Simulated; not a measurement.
The calculation's input:

```
crystal:
  lattice:
    - [3.277622563, 0.0, 0.0]
    - [-1.6388112815, 2.8385044036, 0.0]
    - [0.0, 0.0, 32.0]
  atoms:
    - { symbol: Mo, position: [0.0, 0.0, 0.5056750048] }
    - { symbol: S, position: [0.3333333333, 0.6666666667, 0.5519165772] }
    - { symbol: Te, position: [0.6666666667, 0.3333333333, 0.442408418] }
  periodic: [true, true, false]
basis:
  ecutwfc: 500
kpoints:
  mp_grid: { grid: [12, 12, 1] }
  band_path:
    path:
      - [0, 0, 0]
      - [0.5, 0, 0]
      - [0.3333333333333, 0.3333333333333, 0]
      - [0, 0, 0]
    npoints: 8
hamiltonian:
  xc: r2scan
scf:
  occupations: { method: gaussian, width: 0.02 }
output:
  forces: true
  stress: true
  eigenvalues: true
  populations: true
  write_density: true
  write_potential: true
  elf: true
  volumetric_format: npy
```

Launched as:

```sh
dft run input.yaml --threads 2 --pin off --max-ram 6144MiB --backend cpu --events-out ev --progress --plain --runs-dir out
```

Computed without spin polarisation.

The calculation used DFT r2SCAN, scalar-relativistic, plane waves, PAW.

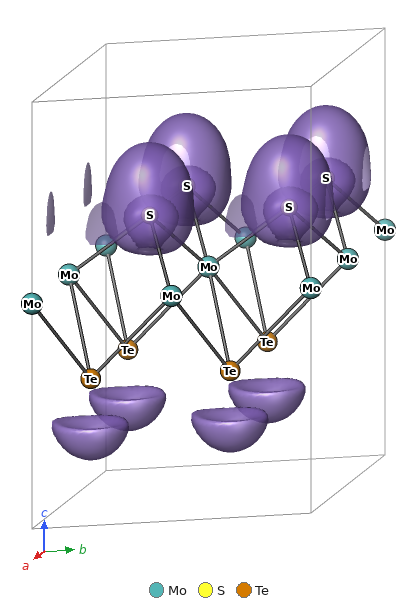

TeMoS (slab). Isosurface of the ELF at 0.75 (purple), seen slightly off an axis. Core shells and regions of very low density are left out. Sticks mark near contacts.

In a PAW calculation such maps are meaningful between the atoms, not at the nuclei.

Q: Where are the electrons localised?

A: At this value the surface marks out one lobe on Te, pointing away from the bonds (lone pairs) and one region wrapped around S (its valence shell), counted in one cell of 3 atoms. Counts are for one cell; the picture repeats the cell along the surface. Along the contacts the grid gives the following. Mo–S (2.40 Å): the ELF peaks at about 0.85 in the valence shell of S, 0.8 Å from its nucleus, and is about 0.40 at the midpoint. Te–Mo (2.77 Å): the ELF is about 0.45 at the midpoint.

The r2SCAN single point behind this (3 atoms in its input) took 10 s of wall time on 2 threads (processor not recorded). The program was a development build.
